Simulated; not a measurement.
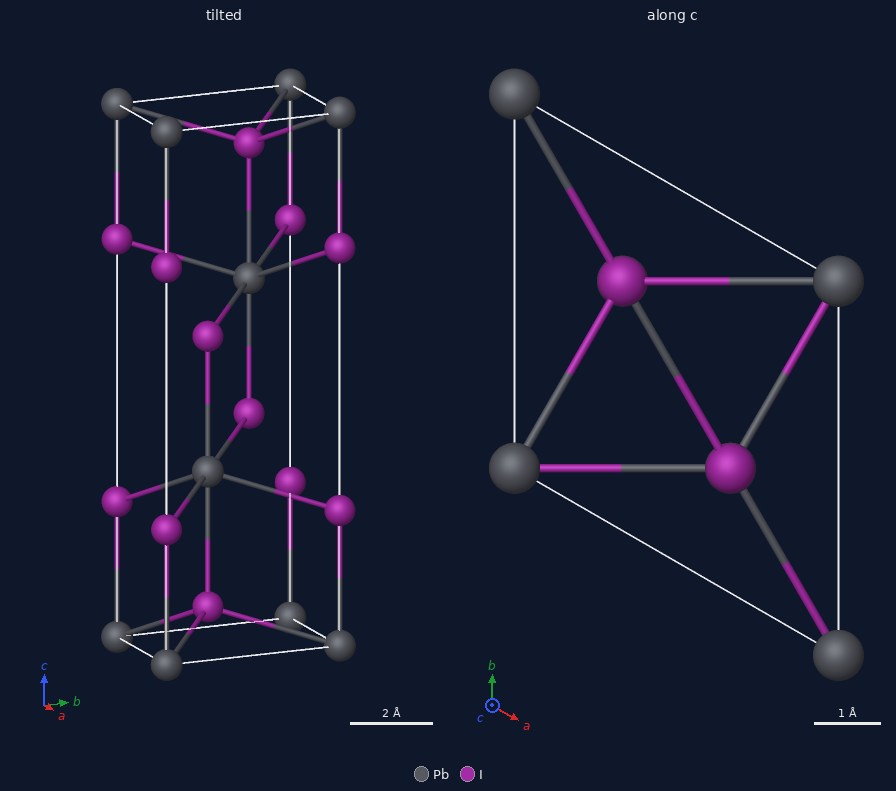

The image is a ball-and-stick drawing of a crystal, viewed slightly off an axis and along the c axis. The conventional unit cell is drawn as a box.

PbI2, space group R-3m (No. 166), a = 5.748 Å, b = 5.748 Å, c = 13.199 Å, α = 90.00°, β = 90.00°, γ = 120.00°. The cell started as a structure type filled with these elements by a generator (whether the compound takes this form wasn't checked). The cell was then strained or its atoms displaced on purpose. It went into a calculation with the program.

This one geometry was computed with an electronic-structure code (DFT, plane waves, PAW) at three levels of theory: r2SCAN, HSE06 and PBE. It was relaxed with r2SCAN and then strained.

How does the band gap change with the level of theory?

PBE: a gap of 1.70 eV, indirect; r2SCAN: a gap of 2.06 eV, indirect; HSE06: a gap of 2.43 eV, indirect.

Collect the results in a table.

| level | cutoff (eV) | k-mesh of the run's cell | gap (eV) | pressure (GPa) |
| --- | --- | --- | --- | --- |
| r2SCAN | 500 | 6×6×6 | 2.06 | -0.3 |
| HSE06 | 420 | 4×4×4 | 2.43 | -0.4 |
| PBE | 420 | 6×6×6 | 1.70 | 0.1 |

Gaps are taken on the k-mesh, the band path or extra points of each run.

Wall-clock times with 3 atoms in the input: PBE single point, 1.8 s; r2SCAN single point, 4.5 s; HSE06 single point, 45 s. They ran on 4 threads (processor not recorded). Each time covers all that its run computed. The program was a development build.
